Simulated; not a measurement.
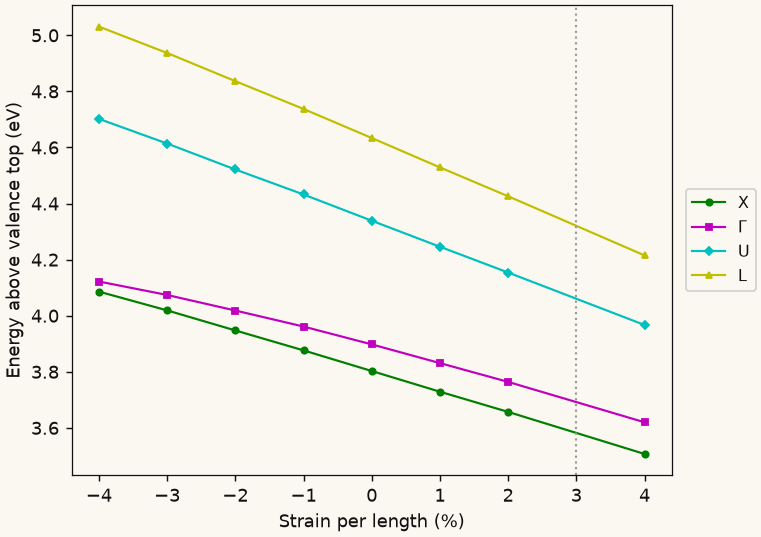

Lowest conduction level at each named k point, counted from the valence-band top at X. The names follow the standardised cell of this lattice; in reduced coordinates of the cell that was run, X is (0.5, 0, 0.5), U is (0.625, 0.25, 0.625) and L is (0.5, 0.5, 0.5). One run is left out (dotted line).

System: fluorite-type HfO₂, space group Fm-3m (No. 225), 3 atoms in the primitive cell, relaxed with r2SCAN; unstrained, cubic a = 5.058 Å. All lengths are scaled by the strain listed; symmetry fixes the atoms. Points keep the names and reduced coordinates of the unstrained primitive cell. Method: PBE, built-in PAW set, no spin polarisation, no spin-orbit coupling, 8×8×8 k mesh, 420 eV cutoff, Fermi-Dirac smearing of 0.02 eV.

| strain | X (eV) | Γ (eV) | U (eV) | L (eV) |
| --- | --- | --- | --- | --- |
| −4 % | 4.09 | 4.12 | 4.70 | 5.03 |
| −3 % | 4.02 | 4.07 | 4.61 | 4.94 |
| −2 % | 3.95 | 4.02 | 4.52 | 4.84 |
| −1 % | 3.88 | 3.96 | 4.43 | 4.74 |
| 0 % | 3.80 | 3.90 | 4.34 | 4.63 |
| +1 % | 3.73 | 3.83 | 4.25 | 4.53 |
| +2 % | 3.66 | 3.76 | 4.15 | 4.43 |
| +4 % | 3.51 | 3.62 | 3.97 | 4.21 |

> Estimate the values at +3 %.

Fits through the other points give 3.58 eV at X (a straight line), 3.69 eV at Γ (a parabola), 4.06 eV at U (a straight line) and 4.32 eV at L (a straight line). The run itself gives 3.58, 3.69, 4.06 and 4.32 eV, within 0.01 eV of the estimates.

> How fast do the levels move with strain?

Straight lines through the points have slopes of −73 at X, −63 at Γ, −92 at U and −102 at L (meV for each 1 % of strain).

Spin-orbit coupling is left out, which matters for Hf. LDA, GGA and most meta-GGA functionals understate gaps. The usual form of HfO2 is monoclinic (baddeleyite).

Run times: 9 timed runs behind this (PBE single point; inputs of 3 atoms) needed 0.73 to 1.2 s of wall time each (median 0.84 s), on 2 to 4 threads of AMD EPYC 7R13 (Zen 3) or Intel Xeon at 2.7 GHz. Launch command of the longest: `dft run input.yaml --threads 4 --pin off --max-ram 4608MiB --backend cpu --events-out ev --progress --plain --runs-dir out`. The hosts were shared, so the times are rough. The program was a development build.
